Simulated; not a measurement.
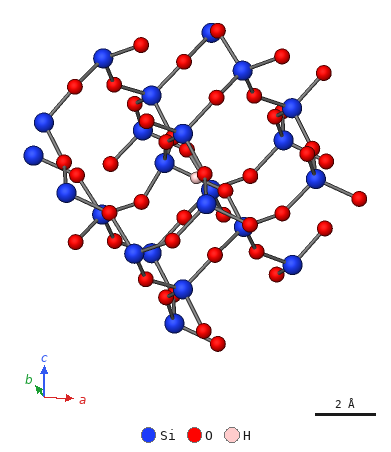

A defect cell of composition Si54O108H (cell charge +1), before the relaxation. The picture is a ball-and-stick view of the atoms within 5.8 Å of the atom that moves most (axes of the cell of the calculation (origin shifted)), seen slightly off an axis.

Theory: DFT, PBEsol, PAW, plane waves.

Set-up: plane-wave cutoff 420 eV; k-point mesh 1 × 1 × 1; mesh shifted by (0.25, 0.25, 0.25); no spin polarisation; atoms relaxed in a fixed cell; force threshold 0.03 eV/Å; at most 80 steps.

```
CELL_PARAMETERS angstrom
14.85246 0.00000 0.00000
-7.42623 12.86261 0.00000
0.00000 0.00000 10.88588
ATOMIC_POSITIONS crystal
Si 0.15646 0.99893 0.16640
Si 0.15574 0.99913 0.66652
Si 0.15480 0.33503 0.16546
Si 0.16031 0.33394 0.66630
Si 0.15441 0.66477 0.16636
Si 0.15937 0.66725 0.66691
Si 0.48967 0.99919 0.16732
Si 0.49149 0.00178 0.66556
Si 0.48982 0.33265 0.17106
Si 0.49025 0.33361 0.66748
Si 0.49001 0.66579 0.16713
Si 0.48952 0.66484 0.67082
Si 0.82301 0.00064 0.16859
Si 0.82497 0.00288 0.66846
Si 0.82306 0.33300 0.17009
Si 0.82451 0.33595 0.66991
Si 0.82407 0.66420 0.16743
Si 0.82359 0.66721 0.66694
Si 0.00122 0.15678 0.33222
Si 0.00376 0.15726 0.83267
Si 0.00096 0.48926 0.33474
Si 0.99999 0.49080 0.83244
Si 0.00395 0.82222 0.33263
Si 0.00320 0.82470 0.83227
Si 0.33606 0.16062 0.32933
Si 0.33445 0.15635 0.83246
Si 0.33357 0.49104 0.33560
Si 0.33626 0.49172 0.83456
Si 0.33437 0.82592 0.32819
Si 0.33364 0.82304 0.83404
Si 0.66711 0.15671 0.33186
Si 0.67025 0.15897 0.83555
Si 0.66980 0.49011 0.33397
Si 0.66646 0.48814 0.83340
Si 0.66649 0.82439 0.33248
Si 0.66671 0.82064 0.83526
Si 0.17839 0.17668 0.99845
Si 0.17889 0.17771 0.49992
Si 0.17439 0.50827 0.00201
Si 0.17481 0.50983 0.49934
Si 0.17682 0.84238 0.99657
Si 0.17812 0.84435 0.49905
Si 0.50922 0.17772 0.00055
Si 0.51148 0.17860 0.50062
Si 0.50936 0.51025 0.00046
Si 0.48491 0.50515 0.51225
Si 0.51082 0.84302 0.00197
Si 0.50890 0.84413 0.49742
Si 0.84293 0.17812 0.00023
Si 0.84229 0.17582 0.49954
Si 0.84431 0.51220 0.99899
Si 0.84533 0.51138 0.49919
Si 0.84344 0.84234 0.99866
Si 0.84368 0.84721 0.50223
O 0.13589 0.08594 0.10879
O 0.13667 0.08807 0.60405
O 0.13584 0.42008 0.10578
O 0.13779 0.42284 0.60837
O 0.13788 0.75475 0.10584
O 0.13886 0.75445 0.60712
O 0.46896 0.08636 0.10708
O 0.47112 0.08844 0.60933
O 0.47023 0.42375 0.11048
O 0.47004 0.42030 0.60794
O 0.47394 0.75341 0.10667
O 0.47011 0.75678 0.60924
O 0.80606 0.08995 0.10679
O 0.80082 0.08844 0.61052
O 0.80513 0.42398 0.10434
O 0.80499 0.42230 0.60657
O 0.80663 0.75532 0.10227
O 0.80248 0.75449 0.60603
O 0.24512 0.05098 0.27238
O 0.24411 0.04688 0.77664
O 0.24662 0.38366 0.27649
O 0.24436 0.38140 0.77312
O 0.24436 0.71864 0.27509
O 0.24294 0.71331 0.77536
O 0.57438 0.04729 0.27226
O 0.57892 0.04911 0.77050
O 0.57673 0.38090 0.27311
O 0.58135 0.38465 0.77485
O 0.57844 0.71537 0.27288
O 0.57782 0.71450 0.77086
O 0.91002 0.04763 0.27800
O 0.91018 0.04856 0.77328
O 0.91285 0.38231 0.27314
O 0.91284 0.38533 0.77629
O 0.91227 0.71595 0.27530
O 0.90931 0.71361 0.77234
O 0.28530 0.19681 0.44106
O 0.28460 0.19446 0.93785
O 0.28238 0.52867 0.44182
O 0.28633 0.52811 0.94268
O 0.28454 0.86005 0.43932
O 0.28273 0.85993 0.93956
O 0.61821 0.19438 0.44114
O 0.62043 0.19503 0.93623
O 0.63570 0.53412 0.42988
O 0.61654 0.52865 0.94067
O 0.61752 0.86165 0.44154
O 0.61593 0.86213 0.94098
O 0.95332 0.19578 0.43978
O 0.95260 0.19722 0.94174
O 0.95274 0.53080 0.44043
O 0.95153 0.52658 0.94275
O 0.94763 0.85968 0.44164
O 0.95413 0.86358 0.93784
O 0.08789 0.13609 0.39184
O 0.08653 0.13598 0.89039
O 0.08888 0.47154 0.39044
O 0.08954 0.46964 0.89131
O 0.08854 0.80234 0.38944
O 0.08969 0.80473 0.89538
O 0.42099 0.13427 0.39002
O 0.42352 0.13622 0.88914
O 0.42254 0.47163 0.39298
O 0.42157 0.47093 0.89405
O 0.42412 0.80740 0.39391
O 0.41957 0.80359 0.89092
O 0.75598 0.13912 0.39191
O 0.75544 0.13454 0.89334
O 0.75676 0.47076 0.39376
O 0.75649 0.47254 0.89450
O 0.75509 0.80425 0.39354
O 0.75628 0.80614 0.89355
O 0.04837 0.24425 0.22380
O 0.05093 0.24597 0.72678
O 0.04826 0.57796 0.22886
O 0.05177 0.58080 0.72513
O 0.04947 0.91187 0.22480
O 0.04746 0.91095 0.73161
O 0.38259 0.24689 0.22202
O 0.38533 0.24952 0.72598
O 0.38224 0.57561 0.22621
O 0.38110 0.57642 0.72532
O 0.38392 0.90822 0.22833
O 0.38213 0.91069 0.72824
O 0.71411 0.24473 0.22735
O 0.71621 0.24600 0.72665
O 0.71997 0.57984 0.22846
O 0.71403 0.57867 0.72598
O 0.71514 0.90938 0.22756
O 0.71345 0.90919 0.72786
O 0.19349 0.28401 0.06070
O 0.19706 0.28516 0.56094
O 0.19794 0.61820 0.06146
O 0.19574 0.61540 0.56029
O 0.19596 0.95170 0.06290
O 0.19440 0.95140 0.56039
O 0.52843 0.28328 0.05993
O 0.53081 0.28461 0.56099
O 0.53096 0.61826 0.05540
O 0.53004 0.61962 0.55769
O 0.52814 0.94935 0.06019
O 0.52680 0.94980 0.55906
O 0.86199 0.28379 0.05890
O 0.86415 0.28604 0.56372
O 0.86199 0.61764 0.06099
O 0.86035 0.61640 0.56010
O 0.86499 0.95397 0.06202
O 0.86340 0.95043 0.55917
H 0.56309 0.51826 0.46865
```

Where does the relaxation end?

Answer. The largest move is that of H163, 1.50 Å along [3 1 2]. By element the largest moves are H 1.50 Å, O 0.33 Å, Si 0.21 Å. The cell doesn't change. Near-neighbour distances that change, for instance: Si46–H163 1.177 → 2.260 Å, Si46–O99 2.245 → 1.759 Å, Si33–O99 1.451 → 1.774 Å, Si17–O141 1.570 → 1.644 Å. New near contacts form, among them: Si46–O99 (2.25 → 1.76 Å). Near contacts open, among them: Si46–H163 (1.18 → 2.26 Å). Among the angles between lasting bonds that change: Si33–O99–H163 136.5° → 112.8°, Si12–O154–Si46 129.2° → 141.4°, O81–Si33–O99 114.9° → 104.7°. Over 16 geometry steps the energy falls by 11.480 eV per cell of the calculation. Largest force component: 15 eV/Å at the start, 0.024 eV/Å at the end.

Step by step:

| step | E − E(0), meV/atom | largest force component, eV/Å |
| --- | --- | --- |
| 0 | 0.00 | 14.9754 |
| 1 | -29.44 | 7.3370 |
| 2 | -47.79 | 2.8856 |
| 3 | -50.65 | 2.0936 |
| 4 | -52.91 | 1.1847 |
| 5 | -54.62 | 1.4644 |
| 6 | -56.01 | 1.6808 |
| 7 | -57.72 | 1.7473 |
| 8 | -60.58 | 1.6418 |
| 9 | -64.77 | 2.2131 |
| 10 | -66.70 | 2.7989 |
| 11 | -69.05 | 0.9425 |
| 12 | -69.65 | 0.3768 |
| 13 | -69.98 | 0.9191 |
| 14 | -70.30 | 0.4309 |
| 15 | -70.38 | 0.2187 |
| 16 | -70.43 | 0.0235 |

After the run, drawn alike:

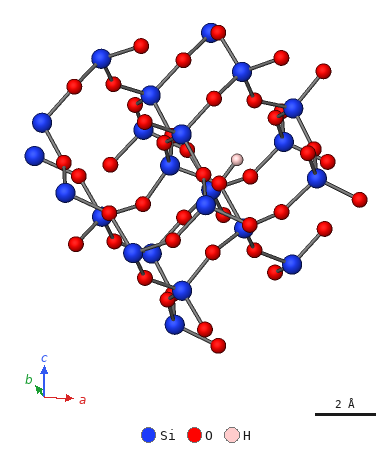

Limits of the set-up: the cell is charged, on a uniform background, and energies carry no finite-size correction.

Run time: the PBEsol relaxation behind this (163 atoms in its input) needed 50 s on one NVIDIA GB300 GPU, with 8 threads of Arm Neoverse V2. Command: `dft run in.yaml --threads 8 --pin off --max-ram 118750MiB --runs-dir r --events-out ev --progress --plain --backend cuda --devices 0,`. The host was shared with other jobs. The program was a development build.
